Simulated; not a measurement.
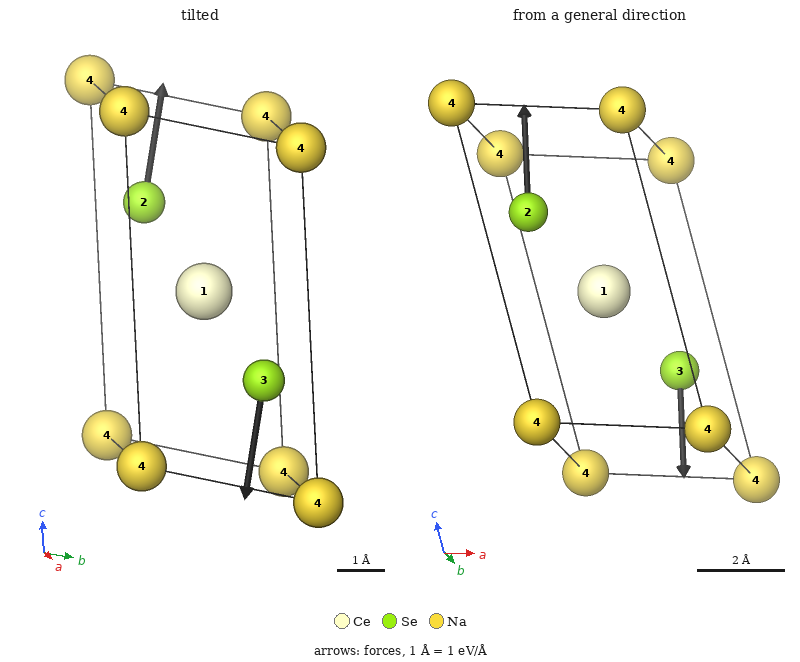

Shown here is a spheres-only view of the crystal, taken slightly off an axis and from a general direction. One simulation cell is outlined, and atoms on its boundary appear in each equivalent place. The arrows are the computed forces on the atoms.

System: NaCeSe2. All computed values are from the program, DFT, PAW plane waves, PBE. Settings: plane waves up to 420 eV, a 6×6×6 grid in reciprocal space, Fermi-Dirac smearing of 0.1 eV, no spin polarisation (a spin-restricted run, not always the ground state).

### Is the structure at rest?

No. The atoms still feel forces of up to about 2.2 eV/Å, far above a usual threshold of 0.01 to 0.03 eV/Å.

### Identify the atom with the maximum force.

Se2 and Se3, about 2.2 eV/Å.

The picture shows a generated cell, made by putting these elements into a known structure type (the compound may or may not exist in this form); the geometry isn't optimised. It went into a calculation with the program.

Cost: the run behind this (4 atoms in its input) took 36 s on one thread (processor not recorded). The program was a development build.
